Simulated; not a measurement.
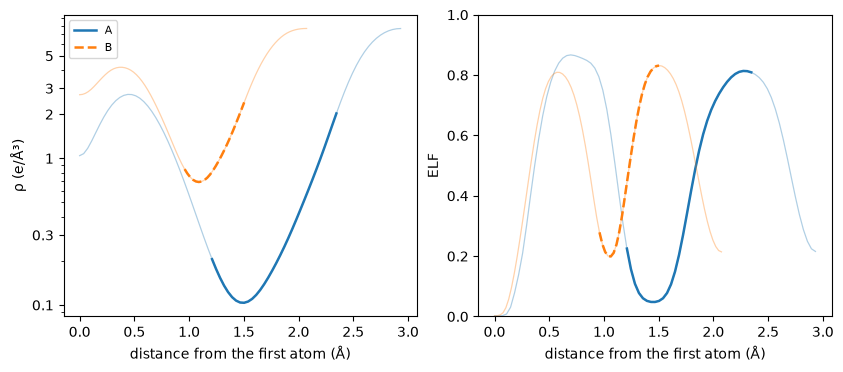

Figure 1: SrZrO$_{3}$. Valence electron density and ELF along straight lines between neighbouring atoms. Thin, pale parts lie inside the atomic spheres.

Space group P4/mmm; started from the cubic perovskite prototype, which need not be the ambient phase; changed on purpose from its base cell (uniaxial z strain +1.0%).

Computed with an electronic-structure code, DFT, PBE, plane waves, PAW.

The density is the valence pseudo-density of a PAW calculation; it isn't the true density close to the nuclei.

Which curve belongs to which contact (Sr–O and Zr–O)? The first atom named is at distance zero.

Answer. Curve A: Sr–O (2.93 Å): ρ at the midpoint is about 0.1 e/Å³; the ELF is about 0.05 at the midpoint: a closed-shell, largely ionic contact. Curve B: Zr–O (2.07 Å): the density is about 0.71 e/Å³ at the midpoint; the ELF peaks at about 0.85 in the valence shell of O, 0.6 Å from its nucleus, and drops to about 0.20 between the two atoms: no localised pair shows between them.

Run time: the PBE single point behind this (5 atoms in its input) needed 3.7 s of wall time on 2 threads of AMD EPYC 7R13 (Zen 3), with a peak memory of 0.6 GiB. The host was shared, so the time is rough. The program was a development build.
